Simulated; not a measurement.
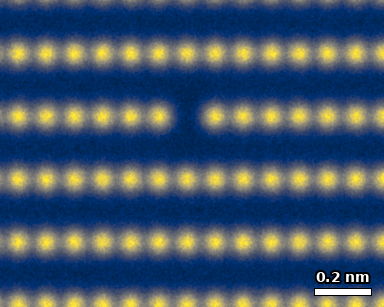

Z-contrast image of Ni (Pm-3m, No. 221) along [210]. Simulation: incoherent imaging, intensity Z^1.7 per atom, probe width 0.68 Å, thin sample. The probe carries 15 % of its weight in a tail 2.5 times as wide. The display is stretched by a gamma of 0.8; percentages refer to the linear signal. Shot noise was added.

The sample is 1 repeat (5.1 Å) thick. One point defect was put into the perfect crystal, without relaxing the atoms around it. Brightness is counted from the darkest point of the image. Host structure: the geometry given to an electronic-structure calculation, possibly off equilibrium; the starting structure was generated, so it need not be a known form of this composition.

Where is the defect (in Å from the left and the top edge), and what does its contrast suggest?

Answer. At about 7 Å from the left and 4 Å from the top. The column has all but vanished there, which points to a vacancy or a much lighter atom. The column holds 1 atom (Ni) through the sample, and one Ni atom is missing, so its peak vanishes.

Run time: the run behind this needed 17 s (wall time) on 2 threads (processor not recorded). The program was a development build.
